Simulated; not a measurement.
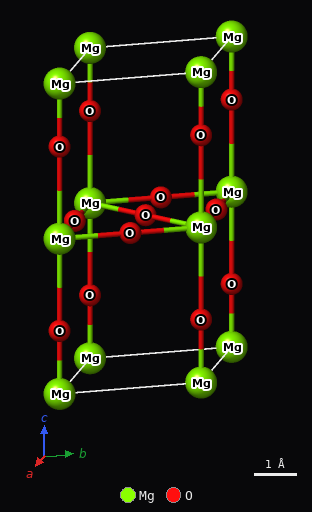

Crystalline Mg₂O₅ (a generated structure, set up in P6/mmm) (coarse preliminary run), before the relaxation. A ball-and-stick model of the cell of the calculation, seen slightly off an axis.

Computed with DFT PBE, scalar-relativistic, plane waves, PAW.

Input
```yaml
crystal:
  lattice:
    - [3.58375651, 0.0, 0.0]
    - [-1.79187825, 3.10362418, 0.0]
    - [0.0, 0.0, 7.6941726]
  atoms:
    - { symbol: Mg, position: [0.0, 0.0, 0.0] }
    - { symbol: Mg, position: [0.0, 0.0, 0.5] }
    - { symbol: O, position: [0.5, 0.0, 0.5], spin: 1.0 }
    - { symbol: O, position: [0.0, 0.5, 0.5], spin: 1.0 }
    - { symbol: O, position: [0.5, 0.5, 0.5], spin: 1.0 }
    - { symbol: O, position: [0.0, 0.0, 0.20306568], spin: 1.0 }
    - { symbol: O, position: [0.0, 0.0, 0.79693432], spin: 1.0 }
basis:
  ecutwfc: 420
kpoints:
  mp_grid: { grid: [6, 6, 2] }
hamiltonian:
  xc: pbe
scf:
  occupations: { method: gaussian, width: 0.1 }
  lower_state_search: "off"
output:
  forces: true
  stress: true
  eigenvalues: true
  populations: true
magnetization:
  spin_polarized: true
relax:
  adjacent_minimum: "off"
  f_tol: 0.04
  max_steps: 70
  cell: { stress_tol: 0.4 }
```

Launched with:
```bash
dft run input.yaml --threads 1 --pin off --max-ram 2048MiB --backend cpu --events-out ev --progress --plain --runs-dir out
```

Question: Where does the relaxation end?

Answer: After 7 accepted moves (9 points after the start) the energy has fallen by 824 meV per atom. The largest force component goes from 10 to 0.033 eV/Å. Pressure: 49.81 GPa at the start and −0.13 GPa at the end. At 2 points the geometry stayed and the basis and grid were re-selected for the new cell (energy shift of 63.9 meV per atom at most each time). The largest moves relative to the cell, 0.27 Å, are those of O6 and O7. O6 goes along +c. Mg stays in place. Cell: a = b 3.584 → 4.253 Å (+18.7 %), c 7.694 → 7.636 Å (−0.8 %). Volume +39.8 %. Some distances before and after: Mg2–O3 1.792 → 2.126 Å, O3–O4 1.792 → 2.126 Å, Mg2–O6 2.285 → 1.994 Å, Mg1–O6 1.562 → 1.824 Å. The space group stays P6/mmm (No. 191). The run may lie on a higher electronic state than the lowest, so the end point isn't shown to be the ground-state structure. The run took 3.6 min on 1 thread of Arm Neoverse N1 (shared host), peak memory 0.52 GiB.

History of the run:

| step | E − E(0), meV/atom | largest force component, eV/Å | pressure, GPa | volume, Å³/atom | note |
| --- | --- | --- | --- | --- | --- |
| 0 | 0.00 | 10.1599 | 49.81 | 12.226 |  |
| 1 | -442.40 | 5.0257 | 26.00 | 13.359 |  |
| 2 | -676.99 | 1.8512 | 9.27 | 14.664 |  |
| 3 | -735.34 | 0.0476 | 1.13 | 15.495 |  |
| 4 | -737.29 | 0.1166 | 0.78 | 15.549 |  |
| 5 | -737.29 | 0.0014 | -0.05 | 15.661 |  |
| 6 | -801.22 | 0.0202 | 4.75 | 15.661 | same geometry, new basis |
| 7 | -816.79 | 0.0229 | 1.67 | 16.413 |  |
| 8 | -816.18 | 0.0309 | -0.32 | 17.088 |  |
| 9 | -824.18 | 0.0335 | -0.13 | 17.088 | same geometry, new basis |

Final geometry:

```
Mg O
1.0
     4.25289    0.00000    0.00000
    -2.12644    3.68311    0.00000
     0.00000    0.00000    7.63641
Mg O
2 5
Cartesian
  2.1264 3.6831 7.6364
  2.1264 3.6831 3.8182
  0.0000 3.6831 3.8182
  3.1897 1.8416 3.8182
  1.0632 1.8416 3.8182
  2.1264 3.6831 1.8242
  2.1264 3.6831 5.8122
```

The end point in the same view:

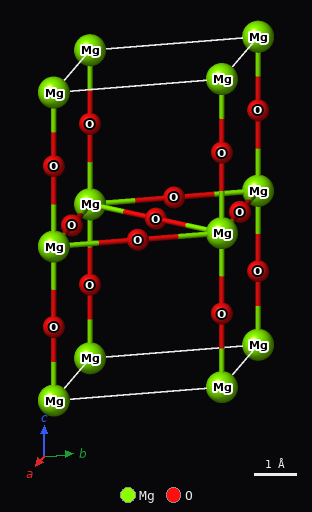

Limits of the set-up: the k-point mesh may be coarse for a cell with partly filled bands.
